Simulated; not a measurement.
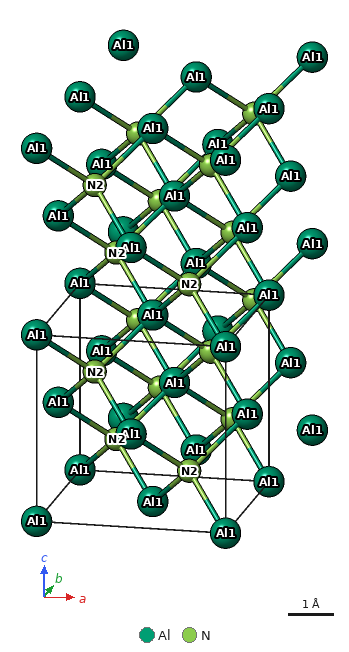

The starting point is solid AlN (built on the zincblende type) at its r2SCAN-relaxed geometry. The picture is a ball-and-stick view of the conventional cell (4 times the calculation's cell), repeated 1 × 2 × 2 with one cell outlined, seen slightly off an axis. Lengths and directions refer to the drawn axes.

All numbers below come from an electronic-structure code, DFT, r2SCAN, plane waves, PAW. (plane-wave cutoff 500 eV; k-point mesh 10 × 10 × 10; occupations fixed; no spin polarisation)

Change: All lengths are scaled by −3.0 % (volume −8.7 %). The atoms were relaxed with r2SCAN under that strain, and this is a single point on that geometry.

### What does the calculation give for the changed structure?

The energy rises by 60.5 meV per atom. The pressure goes from 0.0 to 22.9 GPa. All forces vanish by symmetry. Near-neighbour distances before and after: Al–N 1.892 → 1.835 Å. The space group stays F-43m (No. 216).

The changed structure in the same view:

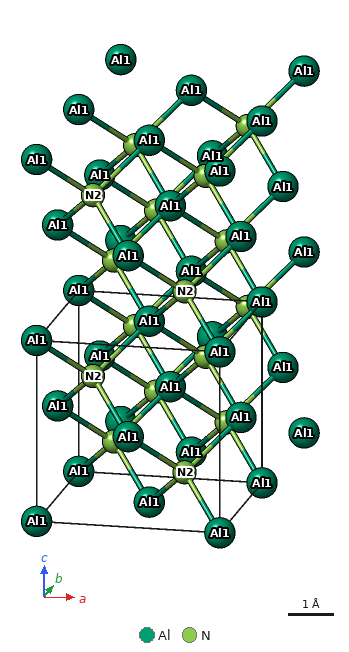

Cost: two timed runs behind this (r2SCAN single point; inputs of 2 atoms) needed 1.6 s of wall time each, on 2 threads (processor not recorded). Launch command: `dft run input.yaml --threads 2 --pin off --max-ram 2211MiB --backend cpu --events-out ev --progress --plain --runs-dir out`. The program was a development build.
